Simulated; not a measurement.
**What a change does: single-point calculation on Al₃O₂**

System: Al₃O₂ (P-3m1, 5 atoms in the cell).
Method of run A: DFT r2SCAN, scalar-relativistic, plane waves, PAW, spin-polarised.

The structure was built on a prototype by a generator; it need not be a known phase. Text and figures count atoms from 1; the logs count them from 0 in places.

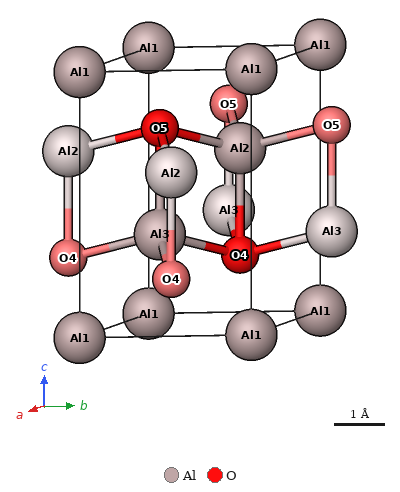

Figure 1. The input geometry (ball-and-stick view of the cell of the calculation, seen slightly off an axis; neighbours outside the cell are drawn fainter; atoms are numbered from 1 in the order of the input).

## Input, run A
```yaml
crystal:
  lattice:
    - [3.5219054471, 0.0, 0.0]
    - [-1.7609527235, 3.0500595869, 0.0]
    - [0.0, 0.0, 5.4795127895]
  atoms:
    - { symbol: Al, position: [0.0, 0.0, 0.0] }
    - { symbol: Al, position: [0.3333333333, 0.6666666667, 0.645] }
    - { symbol: Al, position: [0.6666666667, 0.3333333333, 0.355] }
    - { symbol: O, position: [0.3333333333, 0.6666666667, 0.245], spin: 1.0 }
    - { symbol: O, position: [0.6666666667, 0.3333333333, 0.755], spin: 1.0 }
basis:
  ecutwfc: 500
kpoints:
  mp_grid: { grid: [6, 6, 4] }
hamiltonian:
  xc: r2scan
scf:
  occupations: { method: gaussian, width: 0.1 }
  lower_state_search: "off"
output:
  forces: true
  stress: true
  eigenvalues: true
  populations: true
magnetization:
  spin_polarized: true
```

Command:
```bash
dft run input.yaml --threads 1 --pin off --max-ram 2560MiB --backend cpu --events-out ev --progress --plain --runs-dir out
```

Hardware: 1 thread of Arm Neoverse V2, 128 GiB of memory available, shared host.

## Output, shortened to warnings, some set-up lines, iterations and results (run A)
```
WARN: the starting moments were not kept: the SCF closed with an absolute magnetisation of 9.3e-5 μB, where they sum to 2 μB in size (2 sites). That is at most 0.1 of that sum. Measured as dr2_m measures the in/out step, that magnetisation stands 7.8e-10 eV from none, at or under the dr2_threshold of 1.0e-7 eV: it is no larger than a step whose dr2_m would equal this threshold. The system may …
Basis set: ecut = 500 eV, 1483 PW (Γ), exchange–correlation on 108×108×160 points (64 copies of the dense FFT grid, shifted against one another)
Symmetry: 12 space group operations
k-points: 24 of 144
Initial density: superposition of atomic densities (chi_scale 0.1, normalization cell, long waves kept (reshape's long-wave potential 0.05 eV rms))
[...]
SCF iter   1: F=-2753.723514 eV  HF=-2753.266148 eV  |F-HF|=4.57e-1  |Δ(HF+E_count)|=         —  Δρ=4.19e-2 (↑4.01e-2 ↓4.19e-2)  dr2=5.67e-1  dr2_τ=5.62e-2  dr2_m=8.24e-1  …
SCF iter   2: F=-2753.843863 eV  HF=-2753.639519 eV  |F-HF|=2.04e-1  |Δ(HF+E_count)|=   3.73e-1  Δρ=3.40e-2 (↑3.10e-2 ↓3.40e-2)  dr2=3.87e-1  dr2_τ=8.23e-3  dr2_m=5.15e-1  …
SCF iter   3: F=-2753.917241 eV  HF=-2753.821251 eV  |F-HF|=9.60e-2  |Δ(HF+E_count)|=   1.82e-1  Δρ=3.04e-2 (↑3.04e-2 ↓1.82e-2)  dr2=1.04e-1  dr2_τ=6.98e-3  dr2_m=3.11e-1  …
SCF iter   4: F=-2753.980764 eV  HF=-2753.896031 eV  |F-HF|=8.47e-2  |Δ(HF+E_count)|=   7.48e-2  Δρ=2.21e-2 (↑2.21e-2 ↓1.60e-2)  dr2=3.06e-2  dr2_τ=3.33e-3  dr2_m=1.93e-1  …
SCF iter   5: F=-2754.008243 eV  HF=-2753.945333 eV  |F-HF|=6.29e-2  |Δ(HF+E_count)|=   4.93e-2  Δρ=1.53e-2 (↑1.53e-2 ↓1.47e-2)  dr2=2.35e-3  dr2_τ=2.17e-3  dr2_m=1.20e-1  …
[... 13 lines ...]
SCF iter  19: F=-2754.035796 eV  HF=-2754.035796 eV  |F-HF|=1.19e-7  |Δ(HF+E_count)|=   2.95e-7  Δρ=2.88e-6 (↑2.88e-6 ↓2.56e-6)  dr2=9.22e-9  dr2_τ=1.91e-10  dr2_m=2.49e-9  …
SCF iter  20: F=-2754.035796 eV  HF=-2754.035796 eV  |F-HF|=3.74e-8  |Δ(HF+E_count)|=   6.52e-8  Δρ=1.86e-6 (↑1.86e-6 ↓1.77e-6)  dr2=8.49e-10  dr2_τ=1.17e-10  dr2_m=1.53e-9  …
SCF iter  21: F=-2754.035796 eV  HF=-2754.035796 eV  |F-HF|=1.40e-8  |Δ(HF+E_count)|=   9.95e-8  Δρ=5.69e-7 (↑5.53e-7 ↓5.69e-7)  dr2=8.47e-10  dr2_τ=3.15e-12  dr2_m=4.87e-11  …
SCF iter  22: F=-2754.035796 eV  HF=-2754.035796 eV  |F-HF|=1.26e-9  |Δ(HF+E_count)|=   1.06e-8  Δρ=1.58e-7 (↑1.19e-7 ↓1.58e-7)  dr2=6.21e-11  dr2_τ=2.61e-13  dr2_m=4.15e-12  …
SCF 1 converged in 22 iterations: F = -2754.035796 eV  dr2 = 6.21e-11
this state was not tested for a lower state beside it, because the mixer in use, unlike msr1, does not test its closes by its own steps (another_mixer; see scf.mixing.algorithm and scf.lower_state_search)
SCF converged after 22 iterations
Magnetization: -0.0001 μB (10.5000 up, 10.5000 down)
Absolute magnetization: 0.0001 μB (∫|ρ↑−ρ↓|, with the PAW one-centre terms)
Spin contamination: 0.0000 ħ² per cell (⟨S²⟩ above its minimum at these occupations)
Per-site moments (μB) at R_I (Å): [(2.6088524434406797e-7, 1.0050840143352955), (-5.610383565318718e-6, 0.8748413378137109), (-5.6103835652699165e-6, 0.8748413378137109), (-1.1001715126617966e-5, 0.8748413378137109), (-1.1001715126518614e-5, 0.8748413378137109)]
Free energy (F): -2754.035796 eV
Harris-Foulkes:  -2754.035796 eV  (|F-HF|=1.26e-9)
Internal energy: -2754.025233 eV  (E = F + TS)
E sigma→0 (E₀):  -2754.030515 eV
Entropy (-TS):   -0.010563 eV (-2.113 meV/atom)
Fermi energy:    10.344538 eV
--- Per-component energies (eV) ---
  E_band       = 13.122803
  E_kinetic    = 426.369890
  E_local      = -786.813545  (includes V_loc(G=0)·N_el)
  E_nonlocal   = 124.590742
  E_hartree    = 310.423379
  E_xc         = -258.466487
  E_vxc        = -309.751702  (∫ρ·V_xc dr)
  E_paw        = -1736.964120  (= ΣΔE_a)
  E_vpaw       = -81.227321  (= ΣTr[D̂ρ^β])
  E_aug_tail   = 0.001948  (compensation charges beyond the density's cutoff)
  E_vtau       = 19.106070  (kinetic-family band-sum trace: ∫τ·v_τ [+ j·A + Jᵃ·Aᵃ] dr)
  E_ewald      = -832.922835
  E_core_change = -0.244206  (= ΣΔE_core)
  E_smearing   = -0.010563  (= −TS)
  E_closure    = 0.000000  (closes the sum)
  Σ components = -2754.035796   (vs F -2754.035796, Δ=0.00e0)
--- Forces (eV/Å), atoms counted from 1 ---
  atom   1  Al     0.00000000     0.00000000     0.00000000
  atom   2  Al    -0.00000000     0.00000000     0.94637349
  atom   3  Al     0.00000000    -0.00000000    -0.94637349
  atom   4  O      0.00000000     0.00000000     0.91829265
  atom   5  O      0.00000000     0.00000000    -0.91829265
  max |Σ_I F_I| component: 3.70e-17 eV/Å
--- Stress (GPa, compression-positive) ---
        9.994005       0.000000       0.000000
        0.000000       9.994005       0.000000
        0.000000      -0.000000      25.307163
  P = ⅓ Tr σ = 15.0984 GPa (150.984 kbar)
--- Löwdin populations: 5 sites ---
  site symbol       q [e]    m [muB]
     0     Al      2.5873    -0.0000
     1     Al      2.3417    -0.0000
     2     Al      2.3417    -0.0000
     3      O      6.7214    -0.0000
     4      O      6.7214    -0.0000
  spilling = 0.013640 (of n_electrons = 21.000000)
```

For run B the input was changed thus:
```diff
-    - { symbol: O, position: [0.3333333333, 0.6666666667, 0.245], spin: 1.0 }
-    - { symbol: O, position: [0.6666666667, 0.3333333333, 0.755], spin: 1.0 }
+    - { symbol: O, position: [0.3333333333, 0.6666666667, 0.245] }
+    - { symbol: O, position: [0.6666666667, 0.3333333333, 0.755] }
-  populations: true
-magnetization:
-  spin_polarized: true
```

How does run B compare with run A?

The energy is the same within 0.01 meV per atom. The SCF takes 8 iterations against 22. On the same kind of shared host run B took about 0.19 times as long. The two runs start from different initial densities, which also moves the count.

## Output, shortened to warnings, some set-up lines, iterations and results (run B)
```
Basis set: ecut = 500 eV, 1483 PW (Γ), exchange–correlation on 108×108×160 points (64 copies of the dense FFT grid, shifted against one another)
Symmetry: 12 space group operations
k-points: 24 of 144
Initial density: superposition of atomic densities (neutral atoms: chi_scale 0, normalization atom), corrected by the library's trained network
[...]
SCF iter   1: F=-2754.004938 eV  HF=-2753.912664 eV  |F-HF|=9.23e-2  |Δ(HF+E_count)|=         —  Δρ=9.53e-3  dr2=7.70e-2  dr2_τ=1.10e-1  ethr=1.77e-3  ⟨swp⟩=6.0  Hψ=2334  …
SCF iter   2: F=-2754.023556 eV  HF=-2754.039569 eV  |F-HF|=1.60e-2  |Δ(HF+E_count)|=   1.27e-1  Δρ=6.72e-3  dr2=2.64e-2  dr2_τ=3.04e-3  ethr=3.67e-4  ⟨swp⟩=2.0  Hψ=1027  …
SCF iter   3: F=-2754.032121 eV  HF=-2754.036694 eV  |F-HF|=4.57e-3  |Δ(HF+E_count)|=   2.87e-3  Δρ=2.98e-3  dr2=7.93e-3  dr2_τ=3.88e-4  ethr=1.26e-4  ⟨swp⟩=2.1  Hψ=664  …
SCF iter   4: F=-2754.035648 eV  HF=-2754.035674 eV  |F-HF|=2.58e-5  |Δ(HF+E_count)|=   1.02e-3  Δρ=8.10e-4  dr2=3.92e-4  dr2_τ=1.22e-5  ethr=3.77e-5  ⟨swp⟩=2.5  Hψ=664  …
SCF iter   5: F=-2754.035751 eV  HF=-2754.035771 eV  |F-HF|=2.07e-5  |Δ(HF+E_count)|=   9.73e-5  Δρ=3.53e-4  dr2=7.30e-5  dr2_τ=6.93e-6  ethr=1.87e-6  ⟨swp⟩=2.1  Hψ=638  …
SCF iter   6: F=-2754.035793 eV  HF=-2754.035785 eV  |F-HF|=7.98e-6  |Δ(HF+E_count)|=   1.32e-5  Δρ=1.14e-4  dr2=4.99e-6  dr2_τ=3.67e-7  ethr=3.47e-7  ⟨swp⟩=2.3  Hψ=581  …
SCF iter   7: F=-2754.035796 eV  HF=-2754.035795 eV  |F-HF|=5.01e-7  |Δ(HF+E_count)|=   1.06e-5  Δρ=2.50e-5  dr2=2.60e-7  dr2_τ=1.34e-8  ethr=2.38e-8  ⟨swp⟩=2.0  Hψ=598  …
SCF iter   8: F=-2754.035796 eV  HF=-2754.035796 eV  |F-HF|=9.79e-9  |Δ(HF+E_count)|=   6.88e-7  Δρ=5.92e-6  dr2=1.97e-8  dr2_τ=5.93e-10  ethr=4.76e-10  ⟨swp⟩=7.9  Hψ=2048  …
SCF 1 converged in 8 iterations: F = -2754.035796 eV  dr2 = 1.97e-8
SCF converged after 8 iterations
Free energy (F): -2754.035796 eV
Harris-Foulkes:  -2754.035796 eV  (|F-HF|=9.79e-9)
Internal energy: -2754.025232 eV  (E = F + TS)
E sigma→0 (E₀):  -2754.030514 eV
Entropy (-TS):   -0.010563 eV (-2.113 meV/atom)
Fermi energy:    10.344543 eV
--- Per-component energies (eV) ---
  E_band       = 13.123870
  E_kinetic    = 426.368665
  E_local      = -786.809482  (includes V_loc(G=0)·N_el)
  E_nonlocal   = 124.590103
  E_hartree    = 310.420613
  E_xc         = -258.466321
  E_vxc        = -309.751447  (∫ρ·V_xc dr)
  E_paw        = -1736.963717  (= ΣΔE_a)
  E_vpaw       = -81.226981  (= ΣTr[D̂ρ^β])
  E_aug_tail   = 0.001948  (compensation charges beyond the density's cutoff)
  E_vtau       = 19.106036  (kinetic-family band-sum trace: ∫τ·v_τ [+ j·A + Jᵃ·Aᵃ] dr)
  E_ewald      = -832.922835
  E_core_change = -0.244206  (= ΣΔE_core)
  E_smearing   = -0.010563  (= −TS)
  E_closure    = 0.000000  (closes the sum)
  Σ components = -2754.035796   (vs F -2754.035796, Δ=0.00e0)
--- Forces (eV/Å), atoms counted from 1 ---
  atom   1  Al    -0.00000000    -0.00000000     0.00000000
  atom   2  Al    -0.00000000    -0.00000000     0.94640964
  atom   3  Al     0.00000000     0.00000000    -0.94640964
  atom   4  O      0.00000000     0.00000000     0.91842990
  atom   5  O     -0.00000000    -0.00000000    -0.91842990
  max |Σ_I F_I| component: 1.11e-16 eV/Å
--- Stress (GPa, compression-positive) ---
        9.993760       0.000000       0.000000
       -0.000000       9.993760       0.000000
        0.000000      -0.000000      25.307253
  P = ⅓ Tr σ = 15.0983 GPa (150.983 kbar)
```

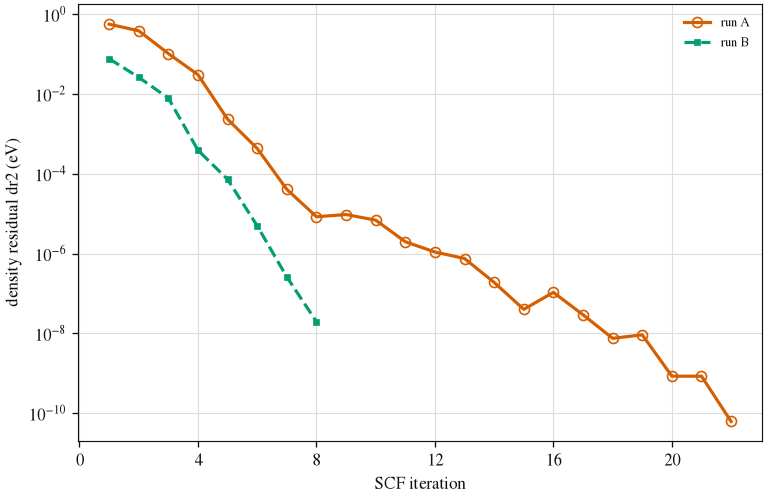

Figure 2. Convergence of the two runs: density residual dr2 against the SCF iteration. Run A takes 22 iterations in all, and run B takes 8.

## The two runs side by side

| quantity | run A | run B |
| --- | --- | --- |
| outcome | converged | converged |
| free energy per atom (eV) | −550.8072 | −550.8072 |
| energy per atom, smearing taken to zero (eV) | −550.8061 | −550.8061 |
| gap on the mesh (eV) | 0.00 | 0.00 |
| net moment of the cell (μB) | 0.00 | – |
| absolute moment of the cell (μB) | 0.00 | – |
| pressure (GPa) | 15.10 | 15.10 |
| largest force (eV/Å) | 0.946 | 0.946 |
| SCF iterations | 22 | 8 |
| irreducible k-points | 24 | 24 |
| plane waves at Γ | 1483 | 1483 |
| wall time (shared host) | 28 s | 5.4 s |

For run A: The electronic state found may not be the lowest one. Warnings: starting moments were lost or changed; no lower state was ruled out. For run B: The cell holds an odd number of electrons but the run has no spin polarisation.
